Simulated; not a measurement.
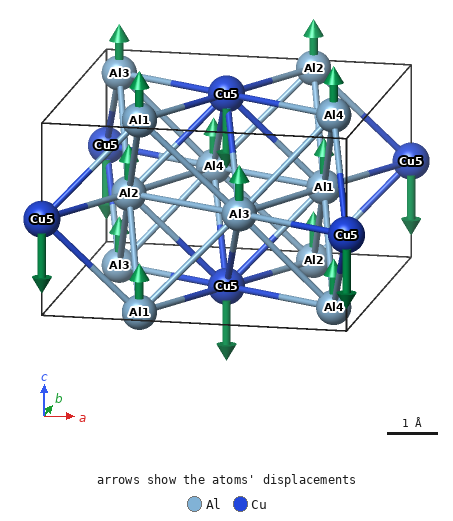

The lowest optical mode of crystalline Al$_{4}$Cu (a generated structure), space group I4/m (No. 87), at the zone centre. The green arrows give the relative displacements of the atoms. The picture is a ball-and-stick view of the conventional cell (2 times the calculation's cell), seen slightly off an axis. Lengths and directions refer to the drawn axes.

Method: DFT PBE, scalar-relativistic, plane waves, PAW.

Input
```yaml
crystal:
  lattice:
    - [-3.119246421, 3.119246421, 1.9853640152]
    - [3.119246421, -3.119246421, 1.9853640152]
    - [3.119246421, 3.119246421, -1.9853640152]
  atoms:
    - { symbol: Al, position: [0.8946988969, 0.2978725989, 0.1925714957] }
    - { symbol: Al, position: [0.1053011031, 0.7021274011, 0.8074285043] }
    - { symbol: Al, position: [0.2978725989, 0.1053011031, 0.403173702] }
    - { symbol: Al, position: [0.7021274011, 0.8946988969, 0.596826298] }
    - { symbol: Cu, position: [0.5, 0.5, 0.0] }
basis:
  ecutwfc: 420
kpoints:
  mp_grid: { grid: [12, 12, 12] }
hamiltonian:
  xc: pbe
scf:
  occupations: { method: fermi_dirac, width: 0.15 }
output:
  eigenvalues: true
phonons:
  method: dfpt
  eigenvectors: true
```

Command:
```bash
dft run input.yaml --threads 1 --pin off --max-ram 2560MiB --backend cpu --events-out ev --progress --plain --runs-dir out
```

The frequencies depend somewhat on the k-mesh and the smearing.

### Is this crystal at a minimum with respect to the drawn distortion?

Yes: this softest mode has a real frequency, and so have all others here. That speaks for this wave vector alone: the rest of the zone isn't judged here. This is the A_u mode at 2.85 THz, the lowest optical level, infrared-active by symmetry. The Cu sublattice moves against the Al sublattice, along c; the kinetic energy is shared as Cu 63 %, Al 37 %. In this calculation the crystal has no gap, so free carriers would screen its infrared response.

Timing: the PBE phonon run behind this took 14 min (wall time) on one thread of Intel Xeon at 2.7 GHz, with a peak memory of 2 GiB. The host was shared, and the program was a development build.
